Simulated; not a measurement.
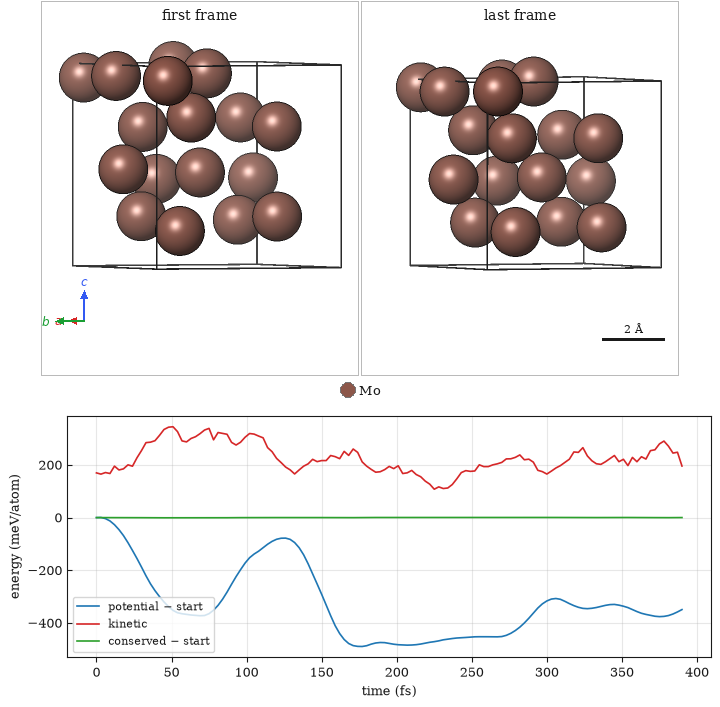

Molecular dynamics of a 16-atom cell of Mo, 390 fs long. It starts from the last geometry of an earlier run, with fresh velocities. The picture is a spheres-only view of the simulation cell, seen from a free direction.

Computed with an electronic-structure code, DFT PBE-D3(BJ), scalar-relativistic, plane waves, PAW. Settings: plane-wave cutoff 420 eV; k-point mesh 2 × 2 × 2; Fermi-Dirac smearing 0.17 eV; low-accuracy preset; volume 1.15 times that of the reference cell; Langevin thermostat and barostat (NPT); set temperature 1400 K; time step 3 fs; friction 0.01 per fs; target pressure 20 GPa.

> Check the integration.

The conserved quantity stays between −0.77 and 0.59 meV per atom of its start. A straight-line fit has a slope that amounts to +0.65 meV per atom over 390 fs (0.3 % of the mean kinetic energy), and the ripple about it is 0.5 % of the kinetic energy's fluctuation. With a drift under 2 % and a ripple under 7 %, the integration is accurate. Over the second half the temperature averages 1551 K (spread ±317 K). The potential energy still changes at the end, so equilibrium isn't shown. The potential energy in the second half lies on average 399 meV per atom below the first frame. The mean pressure there is 18.9 GPa. The volume ends −18.7 % from the start.

Limits of the set-up: the k-point mesh may be coarse for a cell with partly filled bands; the program's low-accuracy preset was used.

Run time: the PBE-D3(BJ) dynamics run behind this (16 atoms in its input) took 17 min on 2 threads of Arm Neoverse V1. The command was `dft run input.yaml --threads 2 --pin off --max-ram 5120MiB --backend cpu --events-out ev --progress --plain --runs-dir out`. The host was shared with other jobs. The program was a development build.
